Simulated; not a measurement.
System: Nb, space group Im-3m (No. 229) (one of a set of cubic test structures, which need not be the stable phase).

Computed with a development build: equation of state of a cubic crystal from periodic Kohn-Sham density functional theory without spin, third-order Birch-Murnaghan fit to the free energies; pressure corrected for the finite basis. Level: HSE06.

```tsv
setting	value
structure type	bcc
atoms in cell	1
space group number	229
lattice centring	body-centred primitive
k mesh	6×6×6
occupation method	Fermi–Dirac
occupation width	0.1 eV
wave cutoff	700 eV
datasets	hard PAW
density tolerance	1e-10 eV
bands	11
density cutoff ratio	4
search for lower states	default
exchange singularity	regularized
```

Predict the energy above the lowest point and pressure against volume. The volume takes the values 16.68, 17.23, 17.77, 18.31, 18.86 Å³/atom.

A third-order Birch–Murnaghan fit gives V0 = 17.48 Å³/atom, B0 = 170 GPa and B′ = 4.6. The energy above the lowest point is 19.2 meV/atom at volume 16.68 Å³/atom and 47.9 meV/atom at 18.86 Å³/atom; the lowest computed point is at volume 17.23 Å³/atom (0.0 meV/atom), and no other minimum shows among the points. The pressure falls from 8.9 GPa at volume 16.68 Å³/atom to −10.8 GPa at 18.86 Å³/atom, and changes sign near 17.49 Å³/atom.

| volume (Å³/atom) | energy above the lowest point (meV/atom) | pressure (GPa) |
| --- | --- | --- |
| 16.68 | 19.2 | 8.9 |
| 17.23 | 0.0 | 2.6 |
| 17.77 | 0.3 | −2.7 |
| 18.31 | 17.2 | −7.1 |
| 18.86 | 47.9 | −10.8 |

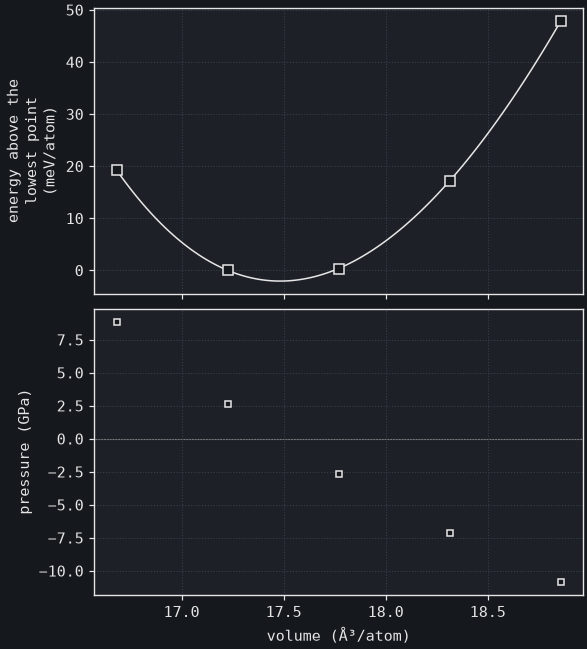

Limits of the calculation: coarse k-mesh, values are not converged in k; pseudopotentials made with PBE, not this functional.
